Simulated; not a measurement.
Geometry relaxation, with input and output: BaTiO3 (part 1 of 2)

- system: BaTiO3 (Pm-3m, 5 atoms in the cell)
- method: DFT PBEsol, scalar-relativistic, plane waves, PAW, no spin polarisation

The structure was built on a prototype by a generator; it need not be a known phase.

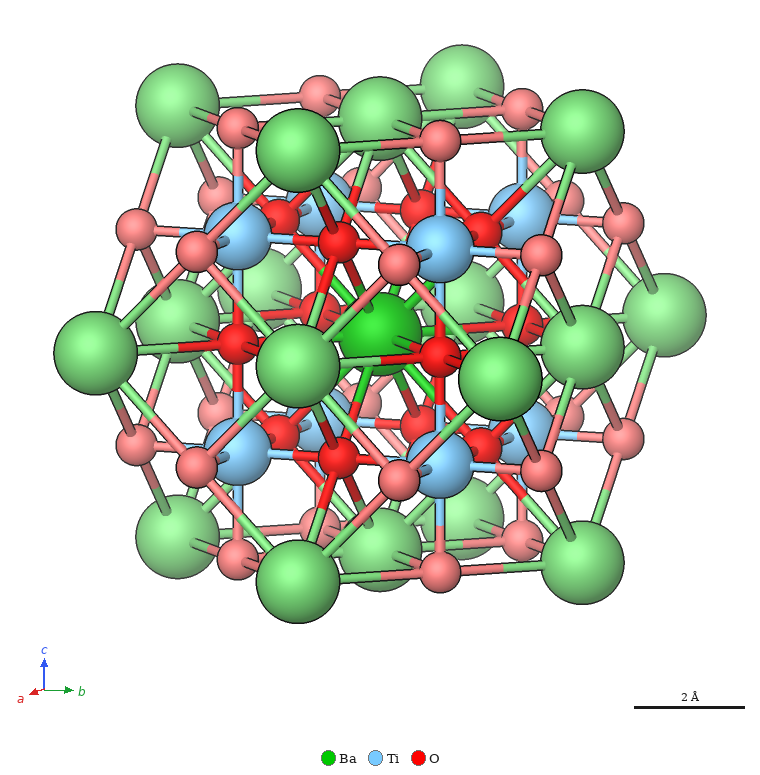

The structure as given in the input (ball-and-stick view of the cell of the calculation, seen slightly off an axis; neighbours outside the cell are drawn fainter).

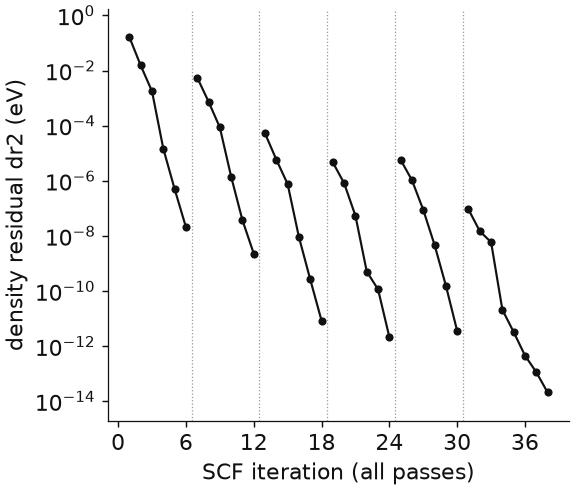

Convergence of the self-consistent field: density residual dr2 against the SCF iteration. The dotted lines part the SCF passes of the relaxation: geometry steps, rejected trials and re-solves on a re-selected basis. The 6 passes take 6 to 8 iterations each, 38 in all.

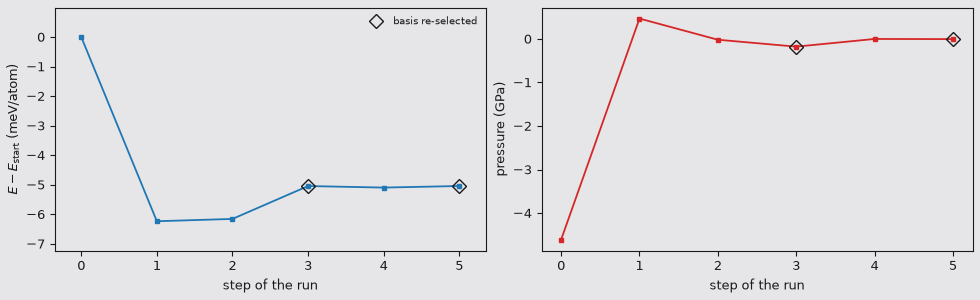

Progress of the relaxation, step by step (the first geometry is step 0 here and step 1 in the log).

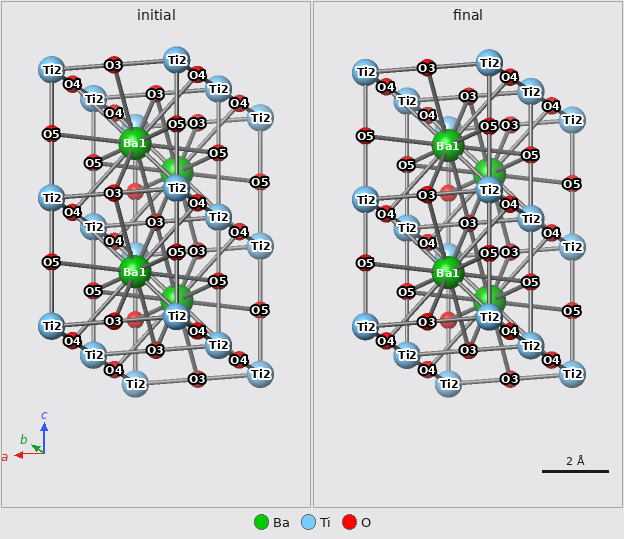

Before (left) and after (right) the relaxation, at one scale (ball-and-stick view of the cell of the calculation, repeated 1 × 2 × 2, seen at an oblique angle). Over 3 geometry steps the energy falls by 5.1 meV per atom. All forces vanish by symmetry, so only the cell relaxes. The pressure goes from −4.61 to −0.01 GPa. 1 further SCF at an unchanged geometry re-selected the plane-wave basis for the new cell. The atoms keep their places relative to the cell (all moves are under 0.005 Å). The volume changes by −2.7 %, with a = b = c 4.006 → 3.970 Å (−0.9 %). Among the contacts that change: Ba1–O3 2.833 → 2.807 Å, Ti2–O3 2.003 → 1.985 Å. The space group stays Pm-3m (No. 221). The energy change given includes the shifts at the re-selections in mid-walk, which come without any move. A last SCF at the same geometry on a re-selected plane-wave basis shifts the energy by +0.1 meV per atom. (Atoms are counted from 1 in the order of the input.)

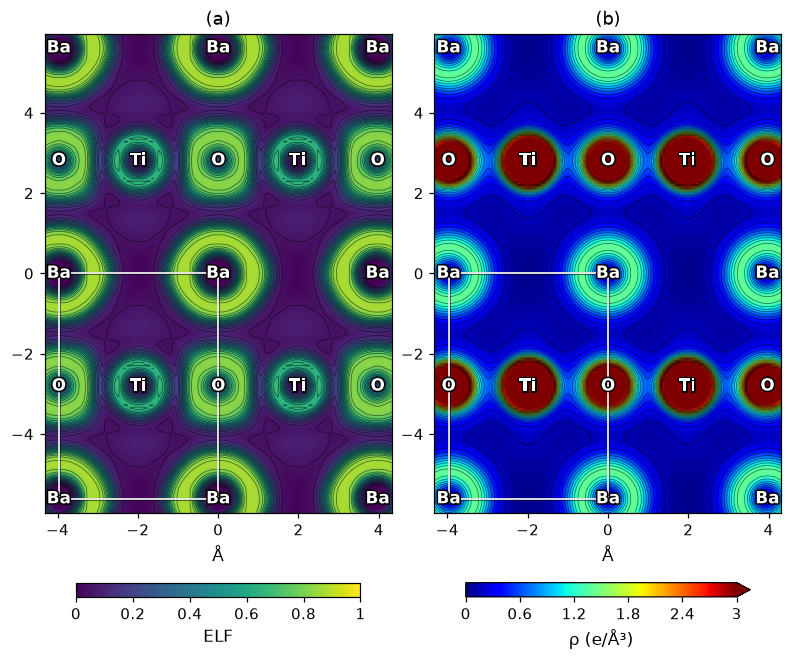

(a) ELF; (b) valence pseudo-density on the (011) plane of the conventional cell. Atoms in the plane: Ba, Ti and O. Ti–O (1.98 Å): the density is about 0.66 e/Å³ at the midpoint; the ELF is about 0.20 at the midpoint. Ba–O (2.81 Å): the density is about 0.21 e/Å³ at the midpoint; the ELF is about 0.15 at the midpoint, which marks ionic bonding with no shared pair. Away from the nuclei the density in this plane falls to 0.04 e/Å³ at its lowest. The strong features right at Ba and Ti lie inside the PAW spheres (semicore, d or f shells) and say nothing about bonding. In a PAW calculation such maps are meaningful between the atoms, not at the nuclei.

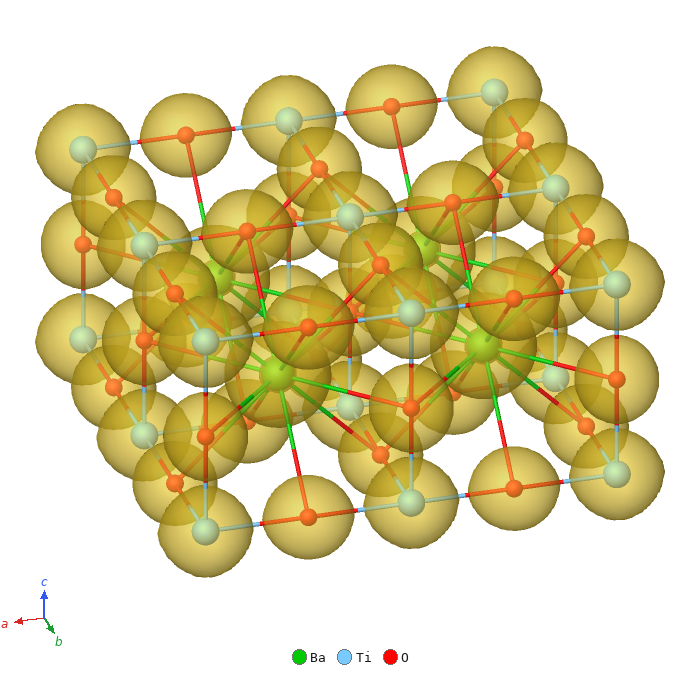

Isosurface of the valence charge density (pseudo) at 0.8 e/Å³ (yellow), seen at an oblique angle. Sticks mark near contacts. The outline is the cell set on symmetry axes. At this value the density breaks into separate islands; it holds about 70 % of the electrons treated as valence (semicore included). It is pinched off along the Ti–O (1.98 Å) and Ba–O (2.81 Å) contacts. On the grid the lowest density along these lines, outside the cores, is 0.66 e/Å³ (Ti–O, 1.98 Å) and 0.18 e/Å³ (Ba–O, 2.81 Å).

The input that produced these results follows, with the program's output.

Input file:
```yaml
crystal:
  lattice:
    - [4.006, 0.0, 0.0]
    - [0.0, 4.006, 0.0]
    - [0.0, 0.0, 4.006]
  atoms:
    - { symbol: Ba, position: [0.5, 0.5, 0.5] }
    - { symbol: Ti, position: [0.0, 0.0, 0.0] }
    - { symbol: O, position: [0.5, 0.0, 0.0] }
    - { symbol: O, position: [0.0, 0.5, 0.0] }
    - { symbol: O, position: [0.0, 0.0, 0.5] }
basis:
  ecutwfc: 420
kpoints:
  mp_grid: { grid: [8, 8, 8] }
hamiltonian:
  xc: pbesol
scf:
  occupations: { method: gaussian, width: 0.02 }
output:
  forces: true
  stress: true
  eigenvalues: true
  write_density: true
  write_potential: true
  elf: true
  volumetric_format: npy
relax:
  adjacent_minimum: "off"
  f_tol: 0.005
  max_steps: 80
  cell: { stress_tol: 0.05 }
```

Run as:
```bash
dft run input.yaml --threads 2 --pin off --max-ram 5120MiB --backend cpu --events-out ev --progress --plain --runs-dir out
```

Log:
```
Engine: dft, x86_64-unknown-linux-gnu
Pseudopotentials: kind: paw
Pseudopotential: Ba, paw, valence charge 10, recommended cutoff 420 eV (normal), Ba.paw
Pseudopotential: Ti, paw, valence charge 12, recommended cutoff 420 eV (normal), Ti.paw
Pseudopotential: O, paw, valence charge 6, recommended cutoff 420 eV (normal), O.paw
Functional definition: PBEsol
  exchange = pbesol_x
  correlation = pbesol_c
Crystal: 5 atoms, lattice volume = 64.288 Å³
Basis set: ecut = 420 eV, 1237 PW (Γ), exchange–correlation on 54×54×54 points (8 copies of the dense FFT grid, shifted against one another)
Bands: 25, of which v1, the nominal top of the filled ones, is band 20 counted from 1 (19 counted from 0)
Symmetry: 48 space group operations
Space group: Pm-3m (ITA 221), of the structure as read, at distance tolerance 4.0e-5 Å
k-points: 35 of 512
Non-local potential: Ba, projectors of the file, l = 0: 3, l = 1: 2, l = 2: 2, l = 3: 2
Non-local potential: Ti, projectors of the file, l = 0: 3, l = 1: 2, l = 2: 3, l = 3: 1
Non-local potential: O, projectors of the file, l = 0: 2, l = 1: 2, l = 2: 1
PAW form: soft (Blöchl's): semilocal exchange-correlation on the pseudo side does not see the compensation charge
PAW frozen core: Ba, regenerated for the run's functional, and the local potential with it (the file was generated under x = pbe(κ = 0.804, μ = 0.2195149727645171), c = pbe(β = 0.06672455060314922))
PAW frozen core: Ti, regenerated for the run's functional, and the local potential with it (the file was generated under x = pbe(κ = 0.804, μ = 0.2195149727645171), c = pbe(β = 0.06672455060314922))
PAW frozen core: O, regenerated for the run's functional, and the local potential with it (the file was generated under x = pbe(κ = 0.804, μ = 0.2195149727645171), c = pbe(β = 0.06672455060314922))
PAW one-centre angular grid: Ba, 194 points (default); XC on 64 Gauss nodes
PAW one-centre angular grid: Ti, 590 points (default); XC on 64 Gauss nodes
PAW one-centre angular grid: O, 110 points (default); XC on 64 Gauss nodes
Initial density: superposition of atomic densities (neutral atoms: chi_scale 0, normalization atom), corrected by the library's trained network
Initial wavefunctions: pseudopotential atomic-orbital guess
Functional: x = pbesol(κ = 0.804, μ = 0.12345679012345678), c = pbesol(β = 0.046)
SCF iter   1: F=—  HF=-10027.471853 eV  |F-HF|=—  |Δ(HF+E_count)|=         —  Δρ=1.71e-2  dr2=1.63e-1  ethr=1.77e-3  ⟨swp⟩=6.4  Hψ=4412  notcnv=0
preconditioner: auto → Resta (q_TF=auto, 2.521 Å⁻¹)  ε∞=6.0  [insulator: Δε(μ)=1.570 eV  Ē_g=11.765 eV  σ=0.020 eV  W_gap=1.00  n_scr=18 (ndim 8)  ℏωp=26.2 eV  f_vac=0.000  D(μ)=0.00/eV (n_scr^D=0)  ε∞_Penn≈6.0]
SCF iter   2: F=—  HF=-10027.439023 eV  |F-HF|=—  |Δ(HF+E_count)|=   3.28e-2  Δρ=4.43e-3  dr2=1.53e-2  ethr=4.07e-4  ⟨swp⟩=2.4  Hψ=1640  notcnv=0  defer=34
SCF iter   3: F=—  HF=-10027.437246 eV  |F-HF|=—  |Δ(HF+E_count)|=   1.78e-3  Δρ=1.49e-3  dr2=1.77e-3  ethr=3.82e-5  ⟨swp⟩=2.1  Hψ=1315  notcnv=0  defer=35
SCF iter   4: F=—  HF=-10027.437014 eV  |F-HF|=—  |Δ(HF+E_count)|=   2.31e-4  Δρ=1.55e-4  dr2=1.47e-5  ethr=4.44e-6  ⟨swp⟩=2.0  Hψ=1557  notcnv=0  defer=35
SCF iter   5: F=—  HF=-10027.437300 eV  |F-HF|=—  |Δ(HF+E_count)|=   2.86e-4  Δρ=3.12e-5  dr2=5.05e-7  ethr=3.67e-8  ⟨swp⟩=2.1  Hψ=1506  notcnv=0  defer=35
SCF iter   6: F=-10027.437300 eV  HF=-10027.437300 eV  |F-HF|=6.28e-9  |Δ(HF+E_count)|=   1.60e-7  Δρ=6.32e-6  dr2=2.11e-8  ethr=2.50e-10  ⟨swp⟩=13.5  Hψ=7050  notcnv=0
SCF 1 converged in 6 iterations: F = -10027.437300 eV  dr2 = 2.11e-8
  greatest PAW one-centre occupation: 0.999 electrons in one spin orbital (limit 2), on the Ti atom at site 1 (counted from 0), in its partial waves of l = 0
relax step   1: F+E_penalty+E_count = -10027.43730045 eV  Δ(F+E_penalty+E_count) = +0.000e0 eV  max|allowed force component| = 1.119e-29 eV/Å  Δτ_max = 0.0000 Å  P = -4.611 GPa  Ω = 64.288 Å³  (6 SCF iters, dr2 threshold 1.00e-7 eV, accepted)
Crystal: 5 atoms, lattice volume = 62.461 Å³
Basis set: ecut = 420 eV, 1213 PW (Γ), exchange–correlation on 54×54×54 points (8 copies of the dense FFT grid, shifted against one another)
Initial density: handed on by an earlier stage of this run
Initial wavefunctions: those handed on with the density
iter 1 solved again at ethr=1.36e-5 eV; its pass at ethr=3.10e-3 eV (dr2=5.42e-3 eV) is discarded
SCF iter   1: F=—  HF=-10027.469171 eV  |F-HF|=—  |Δ(HF+E_count)|=         —  Δρ=3.38e-3  dr2=5.59e-3  ethr=1.36e-5  ⟨swp⟩=2.0  Hψ=4836  notcnv=0
preconditioner: auto → Resta (q_TF=auto, 2.533 Å⁻¹)  ε∞=5.9  [insulator: Δε(μ)=1.859 eV  Ē_g=12.039 eV  σ=0.020 eV  W_gap=1.00  n_scr=18 (ndim 8)  ℏωp=26.6 eV  f_vac=0.000  D(μ)=0.00/eV (n_scr^D=0)  ε∞_Penn≈5.9]
SCF iter   2: F=—  HF=-10027.468282 eV  |F-HF|=—  |Δ(HF+E_count)|=   8.89e-4  Δρ=1.14e-3  dr2=7.49e-4  ethr=1.36e-5  ⟨swp⟩=2.0  Hψ=1350  notcnv=0
SCF iter   3: F=—  HF=-10027.468225 eV  |F-HF|=—  |Δ(HF+E_count)|=   5.72e-5  Δρ=3.61e-4  dr2=8.69e-5  ethr=1.87e-6  ⟨swp⟩=1.5  Hψ=897  notcnv=0
SCF iter   4: F=—  HF=-10027.468485 eV  |F-HF|=—  |Δ(HF+E_count)|=   2.60e-4  Δρ=5.59e-5  dr2=1.43e-6  ethr=2.17e-7  ⟨swp⟩=2.4  Hψ=1440  notcnv=0
iter 5 did not close the SCF: its close was put off for the readings that it lacked (scf_convergence_deferred on its scf_iter line)
SCF iter   5: F=-10027.468485 eV  HF=-10027.468485 eV  |F-HF|=1.02e-8  |Δ(HF+E_count)|=   2.00e-7  Δρ=1.07e-5  dr2=3.74e-8  ethr=3.58e-9  ⟨swp⟩=2.2  Hψ=1397  notcnv=0
SCF iter   6: F=-10027.468485 eV  HF=-10027.468485 eV  |F-HF|=1.30e-9  |Δ(HF+E_count)|=  5.58e-10  Δρ=2.01e-6  dr2=2.30e-9  ethr=9.36e-11  ⟨swp⟩=6.0  Hψ=5449  notcnv=0
SCF 2 converged in 6 iterations: F = -10027.468485 eV  dr2 = 2.30e-9
relax step   2: F+E_penalty+E_count = -10027.46848509 eV  Δ(F+E_penalty+E_count) = -3.118e-2 eV  max|allowed force component| = 5.484e-30 eV/Å  Δτ_max = 0.0000 Å  P = +0.466 GPa  Ω = 62.461 Å³  energy of the carried Pulay correction = +6.826e-3 eV  (6 SCF iters, dr2 threshold 5.00e-7 eV, accepted)
Crystal: 5 atoms, lattice volume = 62.625 Å³
iter 1 solved again at ethr=1.35e-7 eV; its pass at ethr=3.10e-3 eV (dr2=5.40e-5 eV) is discarded
SCF iter   1: F=—  HF=-10027.467843 eV  |F-HF|=—  |Δ(HF+E_count)|=         —  Δρ=3.26e-4  dr2=5.26e-5  ethr=1.35e-7  ⟨swp⟩=2.0  Hψ=4497  notcnv=0
preconditioner: auto → Resta (q_TF=auto, 2.532 Å⁻¹)  ε∞=5.9  [insulator: Δε(μ)=1.812 eV  Ē_g=11.997 eV  σ=0.020 eV  W_gap=1.00  n_scr=18 (ndim 8)  ℏωp=26.5 eV  f_vac=0.000  D(μ)=0.00/eV (n_scr^D=0)  ε∞_Penn≈5.9]
SCF iter   2: F=—  HF=-10027.468094 eV  |F-HF|=—  |Δ(HF+E_count)|=   2.51e-4  Δρ=1.01e-4  dr2=5.87e-6  ethr=1.31e-7  ⟨swp⟩=2.0  Hψ=1176  notcnv=0
SCF iter   3: F=—  HF=-10027.468093 eV  |F-HF|=—  |Δ(HF+E_count)|=   4.03e-7  Δρ=3.44e-5  dr2=7.62e-7  ethr=1.47e-8  ⟨swp⟩=1.4  Hψ=960  notcnv=0
iter 4 did not close the SCF: its close was put off for the readings that it lacked (scf_convergence_deferred on its scf_iter line)
SCF iter   4: F=-10027.468093 eV  HF=-10027.468093 eV  |F-HF|=5.66e-10  |Δ(HF+E_count)|=   7.57e-9  Δρ=5.13e-6  dr2=9.07e-9  ethr=1.90e-9  ⟨swp⟩=2.3  Hψ=1363  notcnv=0
iter 5 did not close the SCF: its close was put off for the readings that it lacked (scf_convergence_deferred on its scf_iter line)
SCF iter   5: F=-10027.468093 eV  HF=-10027.468093 eV  |F-HF|=2.36e-11  |Δ(HF+E_count)|=   2.20e-9  Δρ=7.68e-7  dr2=2.65e-10  ethr=2.27e-11  ⟨swp⟩=2.0  Hψ=1334  notcnv=0
SCF iter   6: F=-10027.468093 eV  HF=-10027.468093 eV  |F-HF|=5.46e-12  |Δ(HF+E_count)|=  8.00e-11  Δρ=1.31e-7  dr2=8.44e-12  ethr=1.00e-12  ⟨swp⟩=4.8  Hψ=4742  notcnv=0
SCF 3 converged in 6 iterations: F = -10027.468093 eV  dr2 = 8.44e-12
relax step   3: F+E_penalty+E_count = -10027.46809350 eV  Δ(F+E_penalty+E_count) = +3.916e-4 eV  max|allowed force component| = 1.364e-30 eV/Å  Δτ_max = 0.0000 Å  P = -0.020 GPa  Ω = 62.625 Å³  energy of the carried Pulay correction = +6.208e-3 eV  (6 SCF iters, dr2 threshold 5.00e-7 eV, accepted)
Initial wavefunctions: pseudopotential atomic-orbital guess (no wavefunctions were taken with the density)
iter 1 solved again at ethr=3.75e-8 eV; its pass at ethr=3.10e-3 eV (dr2=1.50e-5 eV) is discarded
```

Run time: a run of the PBEsol cell relaxation behind this (5 atoms in its input) needed 20 s (wall time) on 2 threads of Intel Xeon at 2.7 GHz, with a peak memory of 0.43 GiB. The host was shared, and the program was a development build.
